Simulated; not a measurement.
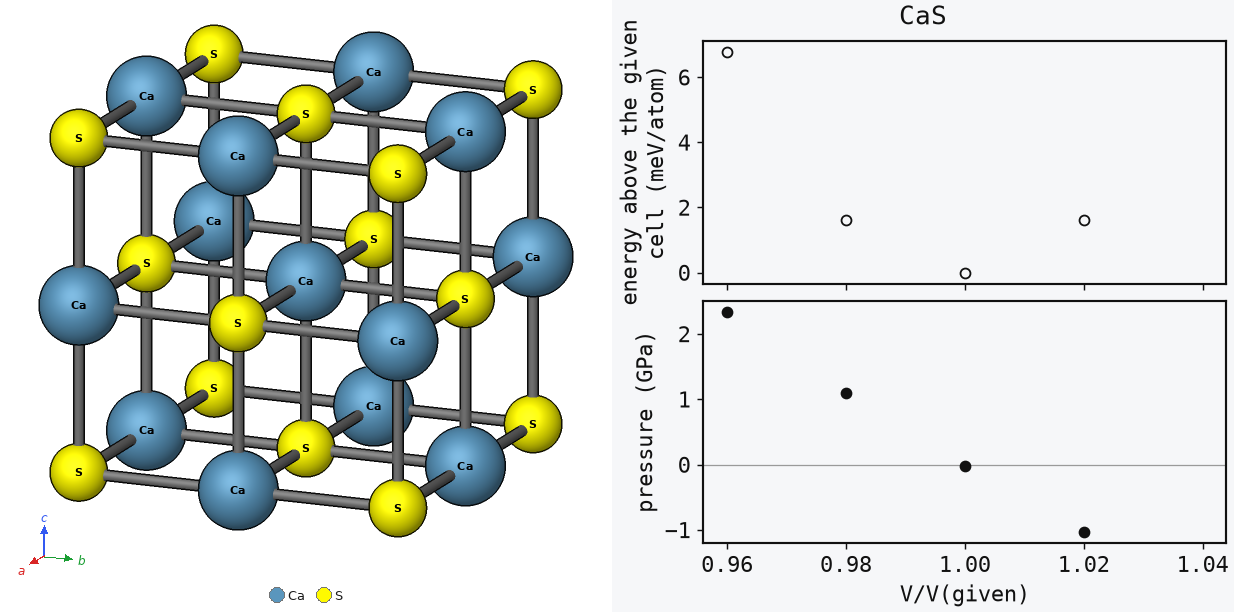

Plotted: energy above the given cell and pressure against V/V(given) for CaS, space group Fm-3m (No. 225) (cell built by us, not taken from a database). The conventional cell is drawn beside the plot.

Starting cell:
```cif
data_structure
_symmetry_space_group_name_H-M 'P 1'
_symmetry_Int_Tables_number 1
_cell_length_a 4.0906
_cell_length_b 4.0906
_cell_length_c 4.0906
_cell_angle_alpha 60.000
_cell_angle_beta 60.000
_cell_angle_gamma 60.000
_cell_volume 48.40
loop_
_atom_site_label
_atom_site_type_symbol
_atom_site_fract_x
_atom_site_fract_y
_atom_site_fract_z
_atom_site_occupancy
Ca1 Ca 0.50000 0.50000 0.50000 1
S1 S 0.00000 0.00000 0.00000 1
```

How it was computed, with an electronic-structure code: plane-wave density functional theory, PAW datasets, Gaussian smearing 0.05 eV: equation of state, the given zero-pressure cell scaled in volume with shape and atoms relaxed (as far as symmetry leaves them free). Level: BLYP, no spin polarisation. The state reached is without moments.

exact exchange fraction 0; fraction rule fixed; exchange screening 0 1/Å; wave cutoff 420 eV; k mesh 8×8×8.

V(given) is 24.20 Å³/atom.

The point at V/V(given) 1.04 is left out of the plot. What does the calculation give there?

```
V/V(given)  energy above the given cell (meV/atom)  pressure (GPa)
      1.04                                    6.13           -1.94
```

Timing: 5 of the runs behind this (BLYP single point; inputs of 2 atoms) needed 0.72 to 0.84 s of wall time each (median 0.74 s), on 4 threads of Arm Neoverse N1. Launch command: `dft run input.yaml --threads 4 --pin off --max-ram 8192MiB --backend cpu --events-out ev --progress --plain --runs-dir out`. The hosts were shared, and the program was a development build.
